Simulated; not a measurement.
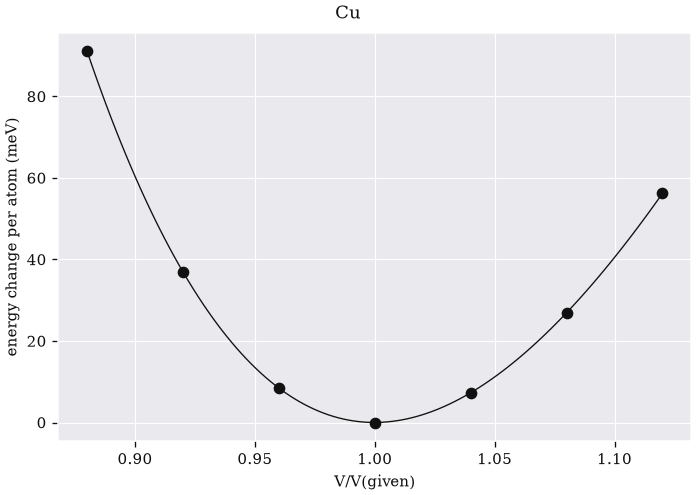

The figure shows the energy change per atom against V/V(given) for Cu, space group P6_3/mmc (No. 194).

Structure:
```cif
data_structure
_symmetry_space_group_name_H-M 'P 1'
_symmetry_Int_Tables_number 1
_cell_length_a 2.5897
_cell_length_b 2.5897
_cell_length_c 8.4560
_cell_angle_alpha 90.000
_cell_angle_beta 90.000
_cell_angle_gamma 120.000
_cell_volume 49.11
loop_
_atom_site_label
_atom_site_type_symbol
_atom_site_fract_x
_atom_site_fract_y
_atom_site_fract_z
_atom_site_occupancy
Cu1 Cu 0.00000 0.00000 0.00000 1
Cu2 Cu 0.00000 0.00000 0.50000 1
Cu3 Cu 0.33333 0.66667 0.25000 1
Cu4 Cu 0.66667 0.33333 0.75000 1
```

Method: plane-wave DFT, scalar-relativistic PAW made under PBE with cores redone for the functional, no dispersion; the given relaxed cell is scaled uniformly, energy at zero smearing counts from the unscaled cell, pressure at the given Fermi-Dirac smearing is positive in compression. Level: revPBE, no spin polarisation.

wave cutoff 420 eV; smearing width 0.1 eV; k mesh 16×16×5.

V(given) is 12.28 Å³/atom.

This calculation gives: equilibrium volume 12.28 Å³/atom and bulk modulus 128 GPa.

Now the level changes from revPBE to BLYP, each curve being scaled from that level's own relaxed cell. The second calculation uses k mesh 15×15×4. Predict the effect.

The equilibrium volume rises from 12.28 to 12.69 Å³/atom (+3.3 %) and the bulk modulus falls from 128 to 115 GPa (−10 %).

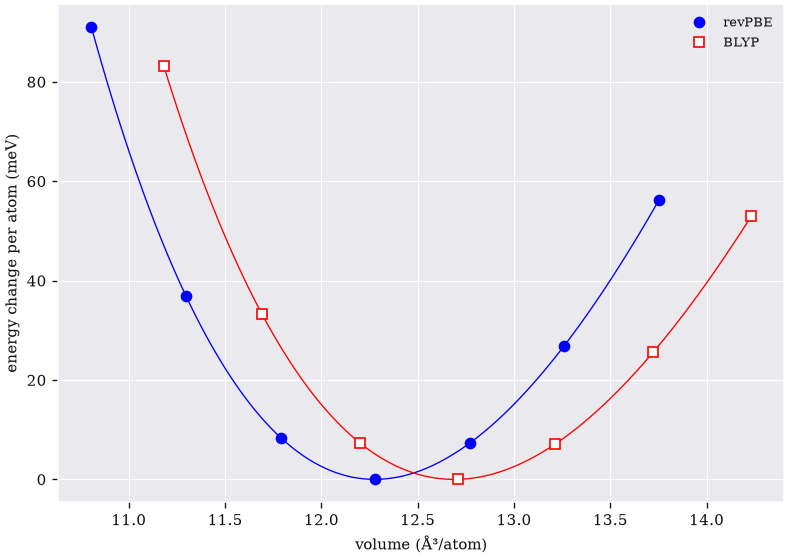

The two results together.

V0 and the bulk modulus come from third-order Birch–Murnaghan fits.

Wall time of the runs with 4 atoms in the input: BLYP equation of state (7 runs), 3.2 to 6.1 s each on 2 threads of Arm Neoverse V2; revPBE equation of state (7 runs), 4.7 to 7.5 s each on 2 threads of Arm Neoverse V1. Launch command of the longest: `dft run input.yaml --threads 2 --pin off --max-ram 5120MiB --backend cpu --events-out ev --progress --plain --runs-dir out`. The times give a sense of scale, and aren't a controlled comparison. The hosts were shared, and the program was a development build.
